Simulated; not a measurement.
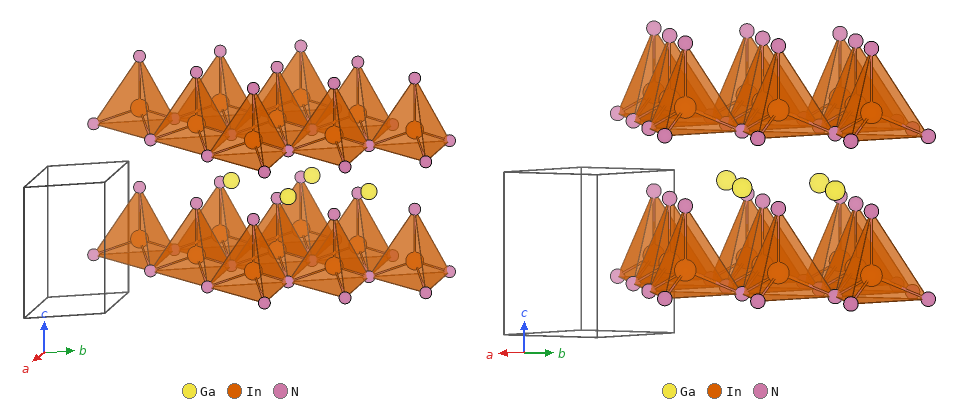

Polyhedra are drawn about In (bonds: In–N below 2.4 Å); other atoms are plain spheres. Two views of the same piece.

The compound is InGaN2 (space group P3m1, No. 156), taken as the input geometry of an electronic-structure calculation (not necessarily at equilibrium); the starting structure was generated, so it need not be a known form of this composition.

What figure surrounds each In atom, and what does it share with the other drawn polyhedra?

Answer. In: InN4 tetrahedron, sharing corners with six neighbours.

What is the connectivity of the polyhedra: isolated, groups, chains, layers or framework?

Answer. They form layers of corner-sharing tetrahedra parallel to (001). Their corner atoms also have Ga as close neighbours (those links are not drawn).

How far apart are the centres of linked polyhedra?

Answer. Centre to centre across a shared corner: 3.36 Å.

Run time: the HSE06 single point behind this (4 atoms in its input) needed 14 s of wall time on 4 threads of Arm Neoverse V2, with a peak memory of 1.1 GiB. The host was shared, so the time is rough. The program was a development build.
